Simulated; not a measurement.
System: Ta (space group P6_3/mmc).

Method: plane-wave DFT, scalar-relativistic PAW made under PBE with cores redone for the functional, no dispersion; the given relaxed cell is scaled uniformly, energy at zero smearing counts from the unscaled cell, pressure at the given Fermi-Dirac smearing is positive in compression. All runs: no spin polarisation.

- wave cutoff: 420 eV
- smearing width: 0.1 eV
- k mesh: 14×14×7

V(given) differs: revPBE 18.98 Å³/atom, RPBE 19.07 Å³/atom, PBEsol 18.12 Å³/atom.

What does the calculation give for the energy change per atom against V/V(given), with one curve for each functional? The cases: revPBE; RPBE; PBEsol.

The fitted equilibrium volumes, smallest first, are PBEsol 18.13, revPBE 18.98, RPBE 19.07 Å³/atom. The fitted bulk moduli, smallest first, are RPBE 183, revPBE 184, PBEsol 201 GPa.

revPBE:
```
V/V(given)  energy change per atom (meV)
      0.88                           193
      0.92                            80
      0.96                            19
      1.00                             0
      1.04                            16
      1.08                            62
      1.12                           131
```

RPBE:
```
V/V(given)  energy change per atom (meV)
      0.88                           191
      0.92                            79
      0.96                            18
      1.00                             0
      1.04                            17
      1.08                            62
      1.12                           131
```

PBEsol:
```
V/V(given)  energy change per atom (meV)
      0.88                           202
      0.92                            84
      0.96                            20
      1.00                             0
      1.04                            17
      1.08                            64
      1.12                           136
```

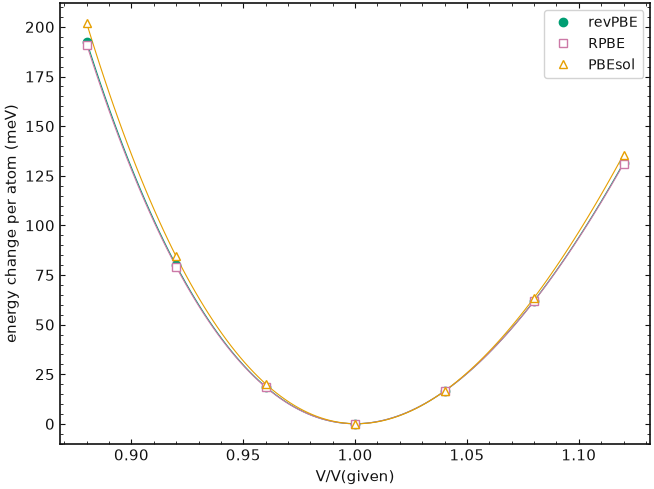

Wall time of the runs with 2 atoms in the input: revPBE equation of state (7 runs), 0.84 to 1.1 s each on 2 threads (processor not recorded); PBEsol equation of state (7 runs), 1.5 to 2.2 s each on 2 threads (processor not recorded); RPBE equation of state (7 runs), 1.5 to 2.6 s each on 2 threads of Arm Neoverse V1. This isn't a like-for-like benchmark. Some hosts were shared, and the program was a development build.
